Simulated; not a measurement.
# Thickness series of a W/AlN/W junction, part 4 of 7

How fast does the current through W/AlN/W fall with each added layer? Both electrodes are W bcc(001); the barrier is AlN zinc blende(001) (N and N faces). In the first transport cell, after relaxation, the nearest pair of electrode and barrier is W–N at 2.52 Å, at a slant, at the lower face and W–N at 2.52 Å, at a slant, at the upper one. All share a net of side 3.17 Å, which strains the lower electrode by +0.0 % and the barrier by +1.9 %, against typed lattice constants near PBE's. The first steps treat the bulk electrodes alone.

PBE DFT, plane waves, PAW files (the session's first sound run).

So far, transmission at the Fermi level (a spin, zone mean): step 4 (the open system: T(E)) 7.3e-4.

## (5) Conductance, atomic planes in the barrier 5, gap between the electrodes 6.89 Å

Level of this step: PBE DFT, plane waves, PAW files; ballistic transmission by layer matching between semi-infinite leads.

System of this step: W/AlN/W. The cell holds 27 atoms: 22 W, 3 N and 2 Al. Its edges and angles: a = 3.170 Å, b = 3.170 Å, c = 52.596 Å, α = 90.0°, β = 90.0°, γ = 90.0°. Regions: left electrode, 11 atoms (11 W); barrier, 5 atoms (3 N and 2 Al); right electrode, 11 atoms (11 W). Vacuum lies along c.

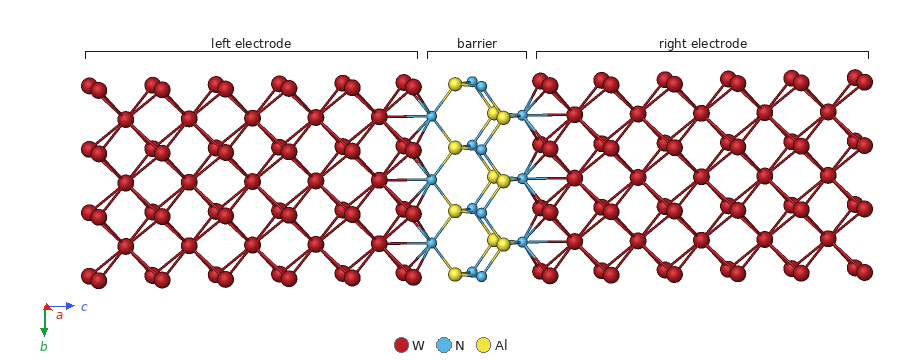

The cell of this step (tungsten red, nitrogen blue, aluminium yellow). 1×3×1 cells are drawn. Some periodic images of atoms are drawn too.

The conductance needs T(E) within ten thermal energies of the Fermi level, on steps under 1.5 kT, and a finer mesh (26×26), since the current can rest on few wavevectors.

Contents of input.yaml:

```yaml
crystal:
  lattice:
    - [3.17, 0.0, 0.0]
    - [0.0, 3.17, 0.0]
    - [0.0, 0.0, 52.5961895166]
  atoms:
    - { symbol: W, position: [0.0, 0.0, 0.1330894893] }
    - { symbol: W, position: [0.5, 0.5, 0.1634527395] }
    - { symbol: W, position: [0.0, 0.0, 0.1938159897] }
    - { symbol: W, position: [0.5, 0.5, 0.22417924] }
    - { symbol: W, position: [0.0, 0.0, 0.2545424902] }
    - { symbol: W, position: [0.5, 0.5, 0.2849057404] }
    - { symbol: W, position: [0.0, 0.0, 0.3152689907] }
    - { symbol: W, position: [0.5, 0.5, 0.3456322409] }
    - { symbol: W, position: [0.0, 0.0, 0.3759954912] }
    - { symbol: W, position: [0.5, 0.5, 0.4063587414] }
    - { symbol: W, position: [0.0, 0.0, 0.4345383976] }
    - { symbol: "N", position: [0.5, 0.5, 0.4564693752] }
    - { symbol: Al, position: [0.5, 0.0, 0.4791008742] }
    - { symbol: "N", position: [0.0, 0.0, 0.4999072549] }
    - { symbol: Al, position: [0.0, 0.5, 0.5208991261] }
    - { symbol: "N", position: [0.5, 0.5, 0.5435306232] }
    - { symbol: W, position: [0.0, 0.0, 0.5654616012] }
    - { symbol: W, position: [0.5, 0.5, 0.5936412586] }
    - { symbol: W, position: [0.0, 0.0, 0.6240045088] }
    - { symbol: W, position: [0.5, 0.5, 0.6543677591] }
    - { symbol: W, position: [0.0, 0.0, 0.6847310093] }
    - { symbol: W, position: [0.5, 0.5, 0.7150942596] }
    - { symbol: W, position: [0.0, 0.0, 0.7454575098] }
    - { symbol: W, position: [0.5, 0.5, 0.77582076] }
    - { symbol: W, position: [0.0, 0.0, 0.8061840103] }
    - { symbol: W, position: [0.5, 0.5, 0.8365472605] }
    - { symbol: W, position: [0.0, 0.0, 0.8669105107] }
kpoints:
  mp_grid: { grid: [8, 8, 1] }
scf:
  occupations: { method: fermi_dirac, width: 0.1 }
  max_iter: 150
hamiltonian:
  xc: pbe
output:
  transmission:
    kmesh: [26, 26]
    e_range: [-0.26, 0.27]
    de: 0.0375
    leads: [[4, 5], [21, 22]]
```

The run is started by

```bash
dft run input.yaml --threads 4 --pin off --max-ram 12288MiB --backend cpu --events-out ev --progress --plain --runs-dir out
```

Numbers of over 12 decimals in the logs are rounded to 6 here.

What it wrote:

```text
[...]
Crystal: 27 atoms, lattice volume = 528.534 Å³
Basis set: ecut = 420 eV, 10415 PW (Γ)
Bands: 198, of which v1, the nominal top of the filled ones, is band 165 counted from 1 (164 counted from 0)
Symmetry: 4 space group operations
[...]
k-points: 25 of 64
[...]
SCF iter   1: F=—  HF=-230688.135329 eV  |F-HF|=—  |Δ(HF+E_count)|=         —  Δρ=9.10e-3  dr2=1.92e1  ethr=1.77e-3  ⟨swp⟩=7.7  Hψ=22067  notcnv=0
[...]
SCF iter   9: F=-230687.867394 eV  HF=-230687.867394 eV  |F-HF|=3.43e-8  |Δ(HF+E_count)|=   2.50e-9  Δρ=2.35e-6  dr2=8.32e-8  ethr=3.04e-11  ⟨swp⟩=7.9  Hψ=18711  notcnv=0
SCF 1 converged in 9 iterations: F = -230687.867394 eV  dr2 = 8.32e-8
[...]
transmission: 922 of 9212 steps passed
transmission: 1843 of 9212 steps passed
[...]
transmission: 9212 of 9212 steps passed
SCF converged after 9 iterations
Free energy (F): -230687.867394 eV
[...]
Internal energy: -230687.343777 eV  (E = F + TS)
E sigma→0 (E₀):  -230687.605585 eV
Entropy (-TS):   -0.523616 eV (-19.393 meV/atom)
Fermi energy:    14.856685 eV
[...]
--- Band table (eV; the first three rows and the last of 25) ---
  k-point 0: bands = [... 161 lower, 14.3320, 14.3322, 14.5004, 14.6002, 14.6005, 14.6761, 14.6764, 14.6921, ... 29 higher]
  k-point 1: bands = [... 161 lower, 14.2849, 14.6729, 14.6852, 14.7476, 14.7519, 14.9278, 14.9546, 14.9685, ... 29 higher]
  k-point 2: bands = [... 161 lower, 14.4725, 14.5002, 14.5807, 14.7748, 14.8198, 15.1645, 15.1851, 15.2347, ... 29 higher]
  k-point 24: bands = [... 161 lower, 15.1733, 15.4440, 15.8040, 16.7798, 16.7798, 16.9345, 17.0213, 17.0213, ... 29 higher]
--- Transmission ---
  basis      : 89 plane waves across, 47 finite elements along
  points     : 196, standing for a mesh of 26 x 26
  filling    : by the input's occupations and mesh, since the crystals that have channels conduct as metals do. If one of these is a semiconductor, that mesh has misplaced its level
[...]
filled         : 32.0 meV under the level at which it is neutral
    channels       : 1.221893e0 a spin
    conductance    : 9.3472e14 S/m² at 300 K; may be off by some 0.0 % by where its bands' edges are placed, 5.5 % from the k-mesh, 1.9 % from the distance to neutral
    slowest decay  : 0.0342 /Å at (0.2692, 0.2692)
[...]
filled         : 37.6 meV under the level at which it is neutral
    channels       : 1.221893e0 a spin
[...]
slowest decay  : 0.0368 /Å at (0.2692, 0.2692)
  junction   : crystal 0 to crystal 1, 14.88 to 37.51 Å
    transmission   : 4.209331e-2 a spin
    conductance    : 3.2765e13 S/m² at 300 K (1.7076e13 on every other point, 3.2833e13 on every other energy)
    error estimate : 0.2 % from the energy spacing and 0.1 % from band edges of the leads and from resonances (wavevectors taken as independent; lower de), 55.2 % from the k-mesh, 97.2 % from the steps of its leads' Hamiltonians or their offsets (lay more layers), 12.1 % from the distance to neutral
    resistance     : 2.9448e-2 Ω µm² beyond half of each lead's own
```

Wall time 4.7 min (4 threads of Intel Xeon Platinum 8559C (Emerald Rapids), shared host); peak memory 3.3 GiB.

This step gave:

* free energy: -230687.8674 eV
* Fermi energy: 14.86 eV
* transmission at the Fermi level (a spin, zone mean): 0.04209
* channels of the lower lead: 1.222
* channels of the upper lead: 1.222
* potential step in the lower lead: 67.3 meV
* ballistic conductance of the lower lead: 9.35e14 S/m²
* potential step in the upper lead: 30.2 meV
* ballistic conductance of the upper lead: 9.30e14 S/m²
* junction conductance: 3.28e13 S/m²
* error estimates by source, in the log's order: 0.2, 0.1, 55.2, 97.2, 12.1 %
* resistance-area product beyond the leads: 0.02945 Ω um²

One spin. Table of transmission, zone mean by energy, zero at the Fermi level:

```csv
energy (eV),"transmission, zone mean"
-0.260,0.0547
-0.223,0.0539
-0.185,0.0475
-0.147,0.0457
-0.110,0.0399
-0.072,0.0579
-0.035,0.0448
0.003,0.0421
0.040,0.0412
0.077,0.0262
0.115,0.0260
0.152,0.0291
0.190,0.0298
0.228,0.0331
0.265,0.0414
```

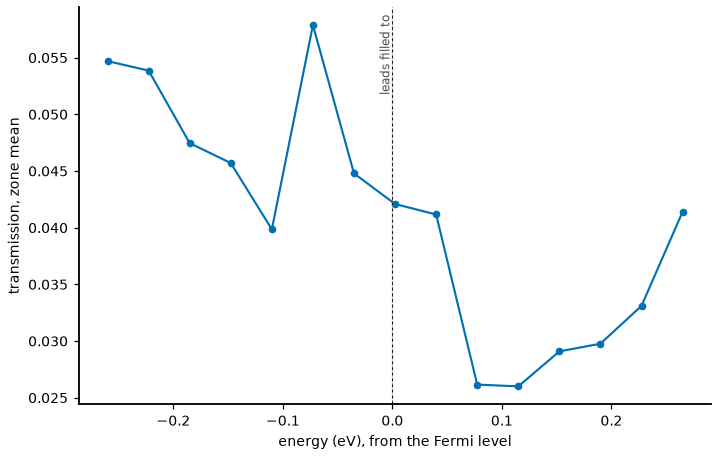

Transmission, zone mean against energy.

One spin. Table of open channels, zone mean by energy, zero at the Fermi level:

```csv
energy (eV),lower lead,upper lead
-0.260,1.11,1.10
-0.223,1.13,1.13
-0.185,1.13,1.16
-0.147,1.13,1.13
-0.110,1.12,1.12
-0.072,1.18,1.17
-0.035,1.17,1.17
0.003,1.22,1.22
0.040,1.22,1.22
0.077,1.29,1.29
0.115,1.31,1.31
0.152,1.31,1.30
0.190,1.35,1.33
0.228,1.43,1.43
0.265,1.51,1.5
```

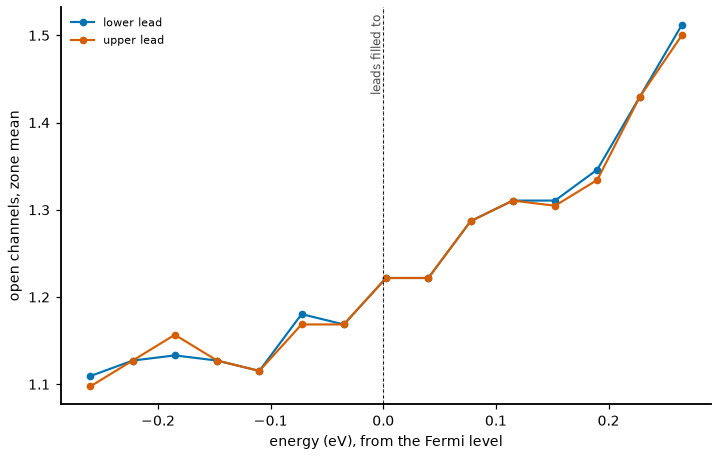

Open channels, zone mean against energy.

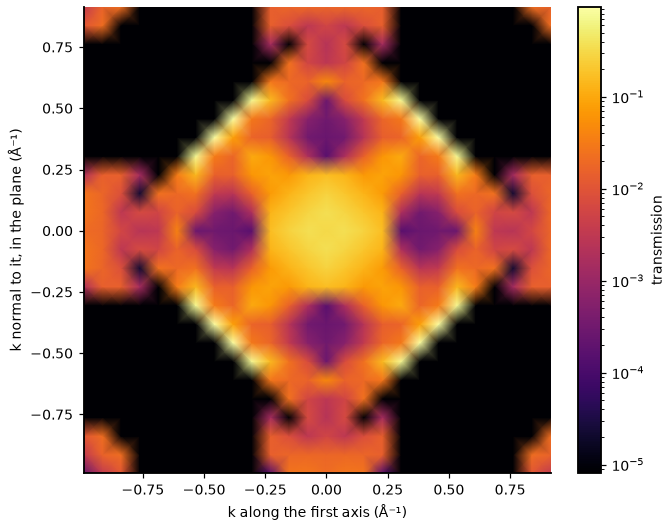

Transmission over k1 and k2. At 0.0025 eV from the Fermi level; zeros and values more than six decades under the largest are shown at that floor.

G = 3.3e13 S/m² (1/G = 0.0305 Ω µm²). The largest error estimate is 97 %, from the leads' potential steps. In the worse lead the potential repeats within 67 meV, which the program flags as too much for a lead, so G carries that doubt. By hand, Landauer's formula with T at one energy: G = (e²/h) ΣT / A = 3.874e-5 S × 0.0842 / 10.05 Å² = 3.2e13 S/m², with T summed over both spins. The printed value averages T over the Fermi window and is 1.0 times this.

## (6) Conductance on a fine mesh, atomic planes in the barrier 7, gap between the electrodes 9.04 Å

System of this step: W/AlN/W. The cell holds 29 atoms: 22 W, 4 N and 3 Al. Its edges and angles: a = 3.170 Å, b = 3.170 Å, c = 54.747 Å, α = 90.0°, β = 90.0°, γ = 90.0°. Regions: left electrode, 11 atoms (11 W); barrier, 7 atoms (4 N and 3 Al); right electrode, 11 atoms (11 W). Vacuum lies along c.

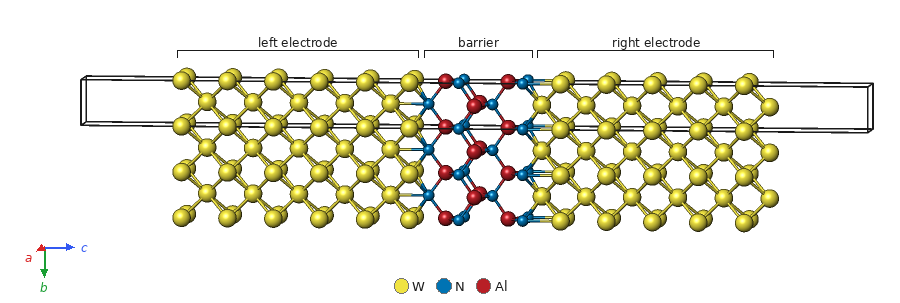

The cell of this step (tungsten yellow, nitrogen blue, aluminium red). 1×3×1 cells are drawn. Some periodic images of atoms are drawn too.

Barrier layers are added or taken out in the middle, and the relaxed faces stay.

Contents of input.yaml:

```yaml
crystal:
  lattice:
    - [3.17, 0.0, 0.0]
    - [0.0, 3.17, 0.0]
    - [0.0, 0.0, 54.7465749763]
  atoms:
    - { symbol: W, position: [0.0, 0.0, 0.12786188] }
    - { symbol: W, position: [0.5, 0.5, 0.157032495] }
    - { symbol: W, position: [0.0, 0.0, 0.1862031101] }
    - { symbol: W, position: [0.5, 0.5, 0.2153737251] }
    - { symbol: W, position: [0.0, 0.0, 0.2445443402] }
    - { symbol: W, position: [0.5, 0.5, 0.2737149552] }
    - { symbol: W, position: [0.0, 0.0, 0.3028855703] }
    - { symbol: W, position: [0.5, 0.5, 0.3320561853] }
    - { symbol: W, position: [0.0, 0.0, 0.3612268004] }
    - { symbol: W, position: [0.5, 0.5, 0.3903974154] }
    - { symbol: W, position: [0.0, 0.0, 0.4174702056] }
    - { symbol: "N", position: [0.5, 0.5, 0.4385397584] }
    - { symbol: Al, position: [0.5, 0.0, 0.460282317] }
    - { symbol: "N", position: [0.0, 0.0, 0.4802714459] }
    - { symbol: Al, position: [0.0, 0.5, 0.4999999992] }
    - { symbol: "N", position: [0.5, 0.5, 0.5197285541] }
    - { symbol: Al, position: [0.5, 0.0, 0.5397176833] }
    - { symbol: "N", position: [0.0, 0.0, 0.56146024] }
    - { symbol: W, position: [0.5, 0.5, 0.5825297932] }
    - { symbol: W, position: [0.0, 0.0, 0.6096025846] }
    - { symbol: W, position: [0.5, 0.5, 0.6387731996] }
    - { symbol: W, position: [0.0, 0.0, 0.6679438147] }
    - { symbol: W, position: [0.5, 0.5, 0.6971144297] }
    - { symbol: W, position: [0.0, 0.0, 0.7262850448] }
    - { symbol: W, position: [0.5, 0.5, 0.7554556598] }
    - { symbol: W, position: [0.0, 0.0, 0.7846262749] }
    - { symbol: W, position: [0.5, 0.5, 0.8137968899] }
    - { symbol: W, position: [0.0, 0.0, 0.842967505] }
    - { symbol: W, position: [0.5, 0.5, 0.87213812] }
kpoints:
  mp_grid: { grid: [8, 8, 1] }
scf:
  occupations: { method: fermi_dirac, width: 0.1 }
  max_iter: 150
hamiltonian:
  xc: pbe
output:
  transmission:
    kmesh: [26, 26]
    e_range: [-0.26, 0.27]
    de: 0.0375
    leads: [[4, 5], [23, 24]]
```

What it wrote:

```text
[...]
Crystal: 29 atoms, lattice volume = 550.143 Å³
Basis set: ecut = 420 eV, 10831 PW (Γ)
Bands: 203, of which v1, the nominal top of the filled ones, is band 169 counted from 1 (168 counted from 0)
Symmetry: 8 space group operations
[...]
k-points: 15 of 64
[...]
SCF iter   1: F=—  HF=-231612.264980 eV  |F-HF|=—  |Δ(HF+E_count)|=         —  Δρ=9.05e-3  dr2=1.85e1  ethr=1.77e-3  ⟨swp⟩=7.6  Hψ=13598  notcnv=0
[...]
SCF iter   9: F=-231612.013409 eV  HF=-231612.013409 eV  |F-HF|=4.61e-8  |Δ(HF+E_count)|=   1.51e-9  Δρ=2.27e-6  dr2=7.96e-8  ethr=2.97e-11  ⟨swp⟩=7.1  Hψ=10951  notcnv=0
SCF 1 converged in 9 iterations: F = -231612.013409 eV  dr2 = 7.96e-8
[...]
transmission: 961 of 9604 steps passed
transmission: 1921 of 9604 steps passed
[...]
transmission: 9604 of 9604 steps passed
SCF converged after 9 iterations
Free energy (F): -231612.013409 eV
[...]
Internal energy: -231611.490517 eV  (E = F + TS)
E sigma→0 (E₀):  -231611.751963 eV
Entropy (-TS):   -0.522892 eV (-18.031 meV/atom)
Fermi energy:    14.638108 eV
[...]
--- Band table (eV; the first three rows and the last of 15) ---
  k-point 0: bands = [... 165 lower, 14.0324, 14.1148, 14.1148, 14.3816, 14.3819, 14.4585, 14.4585, 14.4743, ... 30 higher]
  k-point 1: bands = [... 165 lower, 14.0671, 14.4557, 14.4677, 14.5300, 14.5331, 14.7103, 14.7370, 14.7577, ... 30 higher]
  k-point 2: bands = [... 165 lower, 14.2550, 14.2824, 14.3638, 14.5571, 14.6018, 14.9544, 14.9603, 15.0165, ... 30 higher]
  k-point 14: bands = [... 165 lower, 14.9560, 15.1341, 15.1341, 16.5611, 16.5611, 16.7319, 16.7319, 16.8027, ... 30 higher]
--- Transmission ---
  basis      : 89 plane waves across, 49 finite elements along
  points     : 196, standing for a mesh of 26 x 26
[...]
filled         : 32.4 meV under the level at which it is neutral
    channels       : 1.221893e0 a spin
[...]
slowest decay  : 0.0344 /Å at (0.2692, 0.2692)
[...]
filled         : 38.2 meV under the level at which it is neutral
    channels       : 1.221893e0 a spin
[...]
slowest decay  : 0.0370 /Å at (0.2692, 0.2692)
  junction   : crystal 0 to crystal 1, 14.88 to 39.66 Å
    transmission   : 9.924624e-3 a spin
[...]
resistance     : 1.2628e-1 Ω µm² beyond half of each lead's own
```

Elapsed: 3.6 min, on 4 threads; peak memory 2.9 GiB; 12 min of CPU time.

This step gave:

```yaml
free_energy: -231612.0134 eV
fermi_energy: 14.64 eV
transmission_at_the_fermi_level_a_spin_zone_mean: 0.009925
potential_step_in_the_lower_lead: 67 meV
potential_step_in_the_upper_lead: 29.9 meV
junction_conductance: 7.85e12 S/m²
error_estimates_by_source_in_the_log_s_order: 1.3, 0.1, 64.2, 167, 35.8 %
resistance_area_product_beyond_the_leads: 0.1263 Ω um²
```

One spin. The transmission, zone mean by energy, zero at the Fermi level:

```csv
energy (eV),"transmission, zone mean"
-0.260,0.00525
-0.223,0.00472
-0.185,0.00503
-0.147,0.0165
-0.110,0.0106
-0.072,0.0142
-0.035,0.0159
0.003,0.00992
0.040,0.00420
0.077,0.00365
0.115,0.00362
0.152,0.00358
0.190,0.00393
0.228,0.00406
0.265,0.00533
```

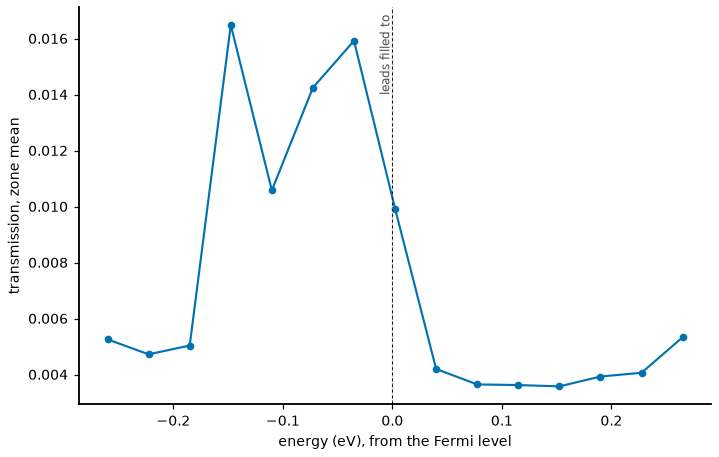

Transmission, zone mean, plotted against energy.

One spin. Open channels, zone mean against energy, zero at the Fermi level:

```csv
energy (eV),lower lead,upper lead
-0.260,1.11,1.10
-0.223,1.13,1.13
-0.185,1.13,1.16
-0.147,1.13,1.13
-0.110,1.12,1.12
-0.072,1.18,1.17
-0.035,1.17,1.17
0.003,1.22,1.22
0.040,1.22,1.22
0.077,1.29,1.28
0.115,1.31,1.30
0.152,1.31,1.30
0.190,1.35,1.33
0.228,1.43,1.43
0.265,1.51,1.5
```

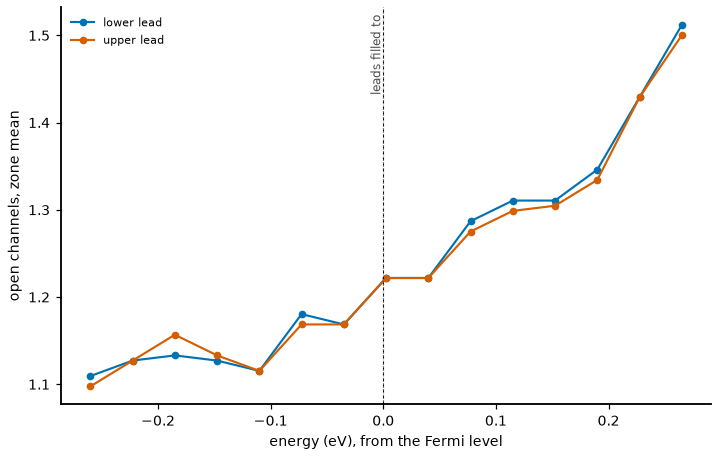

Open channels, zone mean against energy.

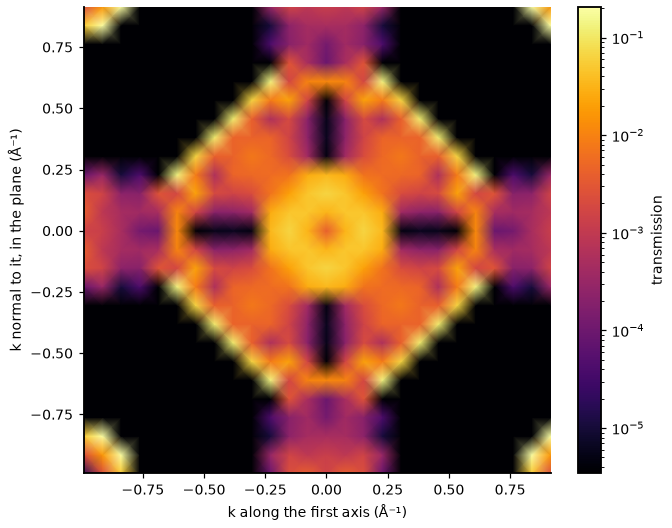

Transmission over k1 and k2. At 0.0025 eV from the Fermi level; zeros and values more than six decades under the largest are shown at that floor.

G = 7.9e12 S/m² (1/G = 0.127 Ω µm²), 0.24 times the step before of this kind. The largest error estimate is 167 %, from the leads' potential steps. In the worse lead the potential repeats within 67 meV, which the program flags as too much for a lead, so G carries that doubt.

[end of part 4 of 7]

[Logs are printed without paths, hosts, clocks, repeated set-up lines and the standing remarks that a program may print on its own settings, such as how far it seeks lower states.]

[Hosts, paths, dates, database ids (printed as entryN), source tags and the programs' standing remarks are cut or masked in the printed files.]
